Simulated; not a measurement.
## Two runs on Zn

System: Zn (P6/mmm, 3 atoms in the cell).
Method of run A: DFT, RPBE, plane waves (420 eV) with PAW, scalar-relativistic, no spin polarisation.

Text and figures count atoms from 1; the logs count them from 0 in places.

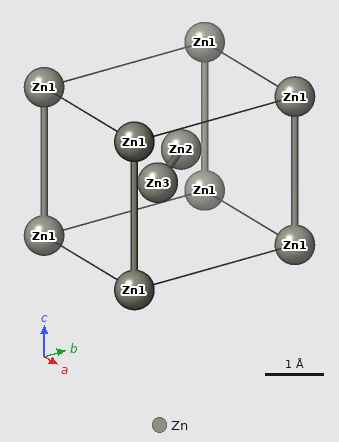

Figure 1. The structure (ball-and-stick view of the cell of the calculation, seen slightly off an axis; atoms are numbered from 1 in the order of the input).

### Input file, run A
```yaml
crystal:
  lattice:
    - [4.4312223173, 0.0, 0.0]
    - [-2.2156111586, 3.8375510966, 0.0]
    - [0.0, 0.0, 2.6560567904]
  atoms:
    - { symbol: Zn, position: [0.0, 1.0, 0.0] }
    - { symbol: Zn, position: [0.3333333333, 0.6666666667, 0.5] }
    - { symbol: Zn, position: [0.6666666667, 0.3333333333, 0.5] }
hamiltonian:
  xc: rpbe
  pseudopotentials:
    kind: paw
    paw:
      Zn: "pseudopotentials/Zn.paw"
basis:
  ecutwfc: 420
  fft_grid_basis: typed
kpoints:
  mp_grid: { grid: [9, 9, 13], shift: [0, 0, 0] }
magnetization:
  spin_polarized: false
scf:
  occupations: { method: fermi_dirac, width: 0.1 }
  lower_state_search: "off"
output:
  stress: true
  write_density: true
  write_potential: true
  elf: true
  volumetric_format: npy
```

Hardware: 2 threads of an Arm (aarch64) CPU, shared host.

### Output, shortened to warnings, some set-up lines, iterations and results (run A)
```
Basis set: ecut = 420 eV, 927 PW (Γ)
Symmetry: 24 space group operations
k-points: 84 of 1053
Initial density: superposition of atomic densities (neutral atoms: chi_scale 0, normalization atom), corrected by the library's trained network
[...]
SCF iter   1: F=—  HF=-9973.021103 eV  |F-HF|=—  |Δ(HF+E_count)|=         —  Δρ=6.66e-3  dr2=9.00e-3  ethr=1.77e-3  ⟨swp⟩=5.5  Hψ=8158  notcnv=0
SCF iter   2: F=—  HF=-9973.018970 eV  |F-HF|=—  |Δ(HF+E_count)|=   2.13e-3  Δρ=1.05e-3  dr2=3.24e-4  ethr=2.50e-5  ⟨swp⟩=2.0  Hψ=4060  notcnv=0
SCF iter   3: F=—  HF=-9973.018432 eV  |F-HF|=—  |Δ(HF+E_count)|=   5.37e-4  Δρ=8.98e-4  dr2=1.46e-4  ethr=9.01e-7  ⟨swp⟩=2.0  Hψ=3365  notcnv=0
SCF iter   4: F=—  HF=-9973.018486 eV  |F-HF|=—  |Δ(HF+E_count)|=   5.39e-5  Δρ=3.36e-4  dr2=4.44e-5  ethr=4.07e-7  ⟨swp⟩=2.0  Hψ=3352  notcnv=0
SCF iter   5: F=—  HF=-9973.018472 eV  |F-HF|=—  |Δ(HF+E_count)|=   1.37e-5  Δρ=6.87e-5  dr2=1.15e-6  ethr=1.23e-7  ⟨swp⟩=2.0  Hψ=3304  notcnv=0
SCF iter   6: F=—  HF=-9973.018473 eV  |F-HF|=—  |Δ(HF+E_count)|=   1.05e-6  Δρ=1.87e-5  dr2=1.22e-7  ethr=3.19e-9  ⟨swp⟩=2.3  Hψ=3456  notcnv=0
SCF iter   7: F=-9973.018474 eV  HF=-9973.018474 eV  |F-HF|=1.32e-9  |Δ(HF+E_count)|=   6.57e-8  Δρ=1.56e-6  dr2=6.18e-10  ethr=2.78e-10  ⟨swp⟩=7.8  Hψ=12116  notcnv=0
SCF 1 converged in 7 iterations: F = -9973.018474 eV  dr2 = 6.18e-10
SCF converged after 7 iterations
Free energy (F): -9973.018474 eV
Harris-Foulkes:  -9973.018474 eV  (|F-HF|=1.32e-9)
Internal energy: -9972.992093 eV  (E = F + TS)
E sigma→0 (E₀):  -9973.005283 eV
Entropy (-TS):   -0.026380 eV (-8.793 meV/atom)
Fermi energy:    11.476320 eV
--- Per-component energies (eV) ---
  E_band       = 157.420018
  E_kinetic    = 392.674125
  E_local      = -4584.159540  (includes V_loc(G=0)·N_el)
  E_nonlocal   = 1831.924952
  E_hartree    = 1923.747095
  E_xc         = -414.171646
  E_vxc        = -156.368746  (∫ρ·V_xc dr)
  E_paw        = -5490.242109  (= ΣΔE_a)
  E_vpaw       = -1174.145497  (= ΣTr[D̂ρ^β])
  E_aug_tail   = -0.001142  (compensation charges beyond the density's cutoff)
  E_ewald      = -3632.541844
  E_core_change = -0.221985  (= ΣΔE_core)
  E_smearing   = -0.026380  (= −TS)
  E_closure    = 0.000000  (closes the sum)
  Σ components = -9973.018474   (vs F -9973.018474, Δ=0.00e0)
--- Stress (GPa, compression-positive) ---
        4.912979      -0.000000       0.000000
       -0.000000       4.912979       0.000000
        0.000000       0.000000       6.320747
  P = ⅓ Tr σ = 5.3822 GPa (53.822 kbar)
```

The input of run B differs as follows (lines with − go, lines with + come):
```diff
-    - [4.4312223173, 0.0, 0.0]
-    - [-2.2156111586, 3.8375510966, 0.0]
-    - [0.0, 0.0, 2.6560567904]
+    - [4.3660478158, 0.0, 0.0]
+    - [-2.1830239079, 3.7811083226, 0.0]
+    - [0.0, 0.0, 2.616991457]
```

Predict how the results change.

With the same functional and potentials, run B lies 29.9 meV per atom higher. The pressure goes from 5.38 to 9.43 GPa. The volume per atom goes from 15.06 to 14.40 Å³. The cell is scaled evenly with the atoms at fixed fractional positions, so −ΔP/Δ ln V estimates the bulk modulus midway between the two volumes: about 91 GPa. The SCF takes 6 iterations against 7. The plane waves at Γ go from 927 to 879.

### Output, shortened to warnings, some set-up lines, iterations and results (run B)
```
Basis set: ecut = 420 eV, 879 PW (Γ)
Symmetry: 24 space group operations
k-points: 84 of 1053
Initial density: superposition of atomic densities (neutral atoms: chi_scale 0, normalization atom), corrected by the library's trained network
[...]
SCF iter   1: F=—  HF=-9972.930881 eV  |F-HF|=—  |Δ(HF+E_count)|=         —  Δρ=6.45e-3  dr2=7.91e-3  ethr=1.77e-3  ⟨swp⟩=5.2  Hψ=7965  notcnv=0
SCF iter   2: F=—  HF=-9972.929197 eV  |F-HF|=—  |Δ(HF+E_count)|=   1.68e-3  Δρ=1.03e-3  dr2=3.16e-4  ethr=2.20e-5  ⟨swp⟩=2.0  Hψ=4046  notcnv=0
SCF iter   3: F=—  HF=-9972.928748 eV  |F-HF|=—  |Δ(HF+E_count)|=   4.49e-4  Δρ=9.17e-4  dr2=1.40e-4  ethr=8.77e-7  ⟨swp⟩=2.0  Hψ=3357  notcnv=0
SCF iter   4: F=—  HF=-9972.928808 eV  |F-HF|=—  |Δ(HF+E_count)|=   6.04e-5  Δρ=3.99e-4  dr2=5.93e-5  ethr=3.89e-7  ⟨swp⟩=2.0  Hψ=3352  notcnv=0
SCF iter   5: F=—  HF=-9972.928786 eV  |F-HF|=—  |Δ(HF+E_count)|=   2.25e-5  Δρ=6.80e-5  dr2=1.15e-6  ethr=1.65e-7  ⟨swp⟩=2.0  Hψ=3296  notcnv=0
SCF iter   6: F=-9972.928787 eV  HF=-9972.928787 eV  |F-HF|=9.92e-8  |Δ(HF+E_count)|=   8.52e-7  Δρ=1.86e-5  dr2=9.16e-8  ethr=2.78e-10  ⟨swp⟩=6.2  Hψ=13063  notcnv=0
SCF 1 converged in 6 iterations: F = -9972.928787 eV  dr2 = 9.16e-8
SCF converged after 6 iterations
Free energy (F): -9972.928787 eV
Harris-Foulkes:  -9972.928787 eV  (|F-HF|=9.92e-8)
Internal energy: -9972.904614 eV  (E = F + TS)
E sigma→0 (E₀):  -9972.916701 eV
Entropy (-TS):   -0.024173 eV (-8.058 meV/atom)
Fermi energy:    12.205713 eV
--- Per-component energies (eV) ---
  E_band       = 178.001271
  E_kinetic    = 394.073910
  E_local      = -4496.156054  (includes V_loc(G=0)·N_el)
  E_nonlocal   = 1830.915657
  E_hartree    = 1889.472315
  E_xc         = -415.189728
  E_vxc        = -157.802641  (∫ρ·V_xc dr)
  E_paw        = -5489.030729  (= ΣΔE_a)
  E_vpaw       = -1171.986067  (= ΣTr[D̂ρ^β])
  E_aug_tail   = -0.001119  (compensation charges beyond the density's cutoff)
  E_ewald      = -3686.766881
  E_core_change = -0.221985  (= ΣΔE_core)
  E_smearing   = -0.024173  (= −TS)
  E_closure    = 0.000000  (closes the sum)
  Σ components = -9972.928787   (vs F -9972.928787, Δ=0.00e0)
--- Stress (GPa, compression-positive) ---
        8.897831      -0.000000       0.000000
       -0.000000       8.897831       0.000000
        0.000000       0.000000      10.498827
  P = ⅓ Tr σ = 9.4315 GPa (94.315 kbar)
```

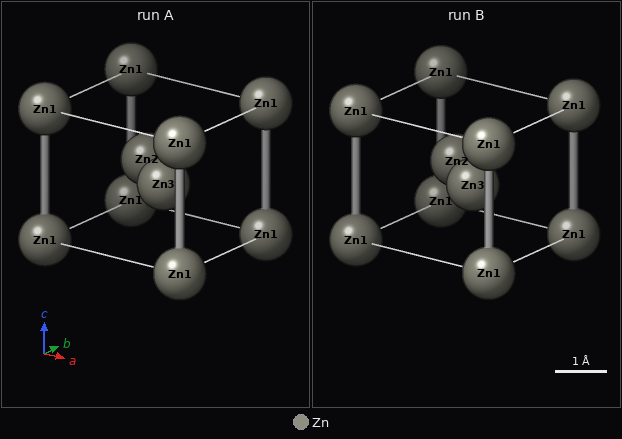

Figure 2. The two input geometries at one scale (ball-and-stick view of the cell of the calculation, seen slightly off an axis). No atom moves by more than 0.005 Å relative to the cell. The volume changes by −4.3 %, with a = b 4.431 → 4.366 Å (−1.5 %), c 2.656 → 2.617 Å (−1.5 %). Among the contacts that change: Zn1–Zn1 2.656 → 2.617 Å, Zn2–Zn3 2.558 → 2.521 Å.

### The two runs side by side

| quantity | run A | run B |
| --- | --- | --- |
| outcome | converged | converged |
| free energy per atom (eV) | −3324.3395 | −3324.3096 |
| energy per atom, smearing taken to zero (eV) | −3324.3351 | −3324.3056 |
| pressure (GPa) | 5.38 | 9.43 |
| volume per atom (Å³) | 15.06 | 14.40 |
| SCF iterations | 7 | 6 |
| irreducible k-points | 84 | 84 |
| plane waves at Γ | 927 | 879 |
| wall time (shared host) | 3.9 s | 3.7 s |

For run A: The cell is under a pressure of 5.4 GPa at this level, so it is not at its volume of zero pressure. For run B: The cell is under a pressure of 9.4 GPa at this level, so it is not at its volume of zero pressure.
